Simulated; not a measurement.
System: Se (space group P6/mmm).

Computed with an electronic-structure code: plane-wave DFT, scalar-relativistic PAW made under PBE with cores redone for the functional, no dispersion; the given relaxed cell is scaled uniformly, energy at zero smearing counts from the unscaled cell, pressure at the given Fermi-Dirac smearing is positive in compression. All runs: no spin polarisation.

```tsv
setting	value
wave cutoff	420 eV
smearing width	0.1 eV
```

Settings that differ: revPBE: k mesh 9×9×10; LDA: k mesh 9×9×11; V(given) differs: revPBE 21.86 Å³/atom, LDA 19.41 Å³/atom.

Describe the result: the pressure against V/V(given), with one curve for each functional. The cases: revPBE; LDA.

The fitted equilibrium volumes, smallest first, are LDA 19.37, revPBE 21.80 Å³/atom. The fitted bulk moduli, smallest first, are revPBE 61.6, LDA 87.0 GPa. For revPBE, the pressure falls from 10.44 GPa at V/V(given) 0.88 to −5.28 GPa at 1.12, and changes sign near 1.00. For LDA, the pressure falls from 14.65 GPa at V/V(given) 0.88 to −7.58 GPa at 1.12, and changes sign near 1.00.

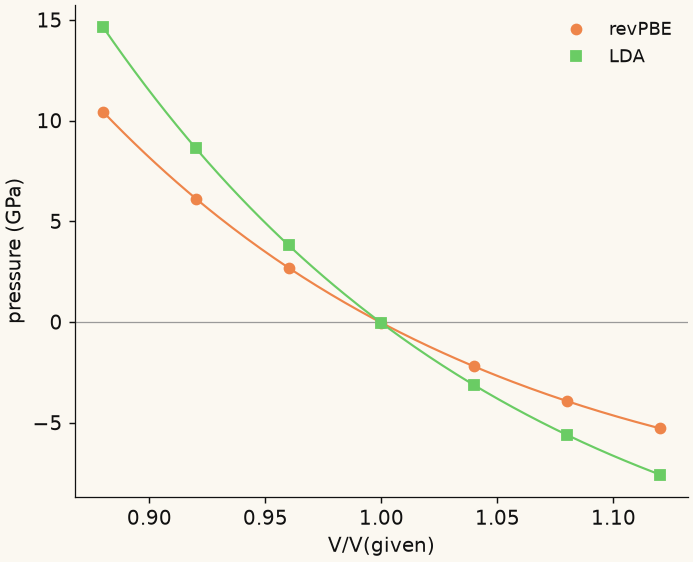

Timing: 14 timed runs behind this (inputs of 3 atoms) took 2.8 to 5.8 s of wall time each (median 3.2 s), on 2 threads of AMD EPYC 7R43 (Zen 3) or Arm Neoverse V1. Launch command: `dft run input.yaml --threads 2 --pin off --max-ram 5120MiB --backend cpu --events-out ev --progress --plain --runs-dir out`. The hosts were shared, and the program was a development build.
